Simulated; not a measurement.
The calculation's input:

```
crystal:
  lattice:
    - [7.53, 0.0, 0.0]
    - [-3.765, 6.521171, 0.0]
    - [0.0, 0.0, 12.0]
  atoms:
    - { symbol: B, position: [0.0, 0.0, 0.0833333] }
    - { symbol: "N", position: [0.2222222, 0.1111111, 0.0833333] }
    - { symbol: B, position: [0.0, 0.3333333, 0.0833333] }
    - { symbol: "N", position: [0.2222222, 0.4444444, 0.0833333] }
    - { symbol: B, position: [0.0, 0.6666667, 0.0833333] }
    - { symbol: "N", position: [0.2222222, 0.7777778, 0.0833333] }
    - { symbol: B, position: [0.3333333, 0.0, 0.0833333] }
    - { symbol: "N", position: [0.5555556, 0.1111111, 0.0833333] }
    - { symbol: B, position: [0.3333333, 0.3333333, 0.0833333] }
    - { symbol: "N", position: [0.5555556, 0.4444444, 0.0833333] }
    - { symbol: B, position: [0.3333333, 0.6666667, 0.0833333] }
    - { symbol: "N", position: [0.5555556, 0.7777778, 0.0833333] }
    - { symbol: B, position: [0.6666667, 0.0, 0.0833333] }
    - { symbol: "N", position: [0.8888889, 0.1111111, 0.0833333] }
    - { symbol: B, position: [0.6666667, 0.3333333, 0.0833333] }
    - { symbol: "N", position: [0.8888889, 0.4444444, 0.0833333] }
    - { symbol: B, position: [0.6666667, 0.6666667, 0.0833333] }
    - { symbol: "N", position: [0.8888889, 0.7777778, 0.0833333] }
    - { symbol: Se, position: [0.1246481, 0.2282398, 0.215] }
basis:
  ecutwfc: 420.0
kpoints:
  mp_grid: { grid: [2, 2, 1] }
hamiltonian:
  xc: lda
scf:
  occupations: { method: fermi_dirac, width: 0.02 }
  lower_state_search: "off"
relax:
  f_tol: 0.03
  max_steps: 60
  adjacent_minimum: "off"
output:
  write_density: true
  write_potential: true
  elf: true
  volumetric_format: npy
```

Run with:

```sh
dft run input.yaml --threads 1 --pin off --max-ram 3072MiB --backend cpu --events-out ev --progress --plain --runs-dir out
```

The fields are those of the relaxed geometry.

All numbers below come from DFT LDA, scalar-relativistic, plane waves, PAW.

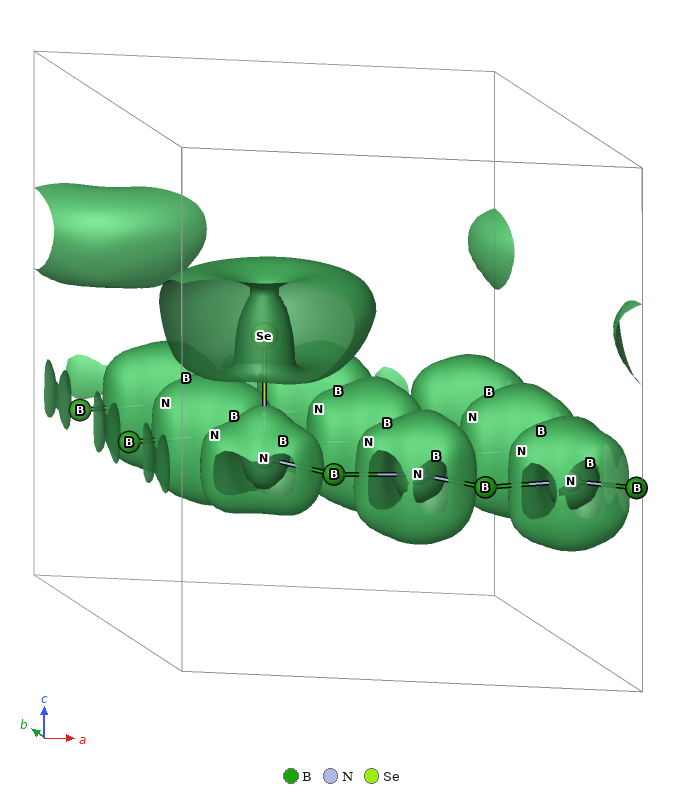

B$_{9}$SeN$_{9}$ (slab). Isosurface of the electron localisation function at 0.65 (green), seen at an oblique angle. Only the valence region is drawn (cores and ρ < 0.01 e/Å³ removed). Sticks mark near contacts.

### What do the ELF domains correspond to?

The surface consists of nine regions on N in which the atom's valence shell and bonds are merged and one region wrapped around Se (its valence shell), counted in one cell of 19 atoms. Counts are for one cell; the picture repeats the cell along the surface.

Values along the shortest contacts:
B–N (1.44 Å): the ELF peaks at about 0.95 between the atoms (a shared but strongly polarised pair). Se–N (2.01 Å): the ELF peaks at about 0.75 in the valence shell of N, 0.7 Å from its nucleus, and is about 0.55 at the midpoint.

Cost: the LDA relaxation behind this (19 atoms in its input) needed 2.2 min of wall time on one thread of Arm Neoverse V1, with a peak memory of 0.66 GiB. The host was shared with other jobs. The program was a development build.
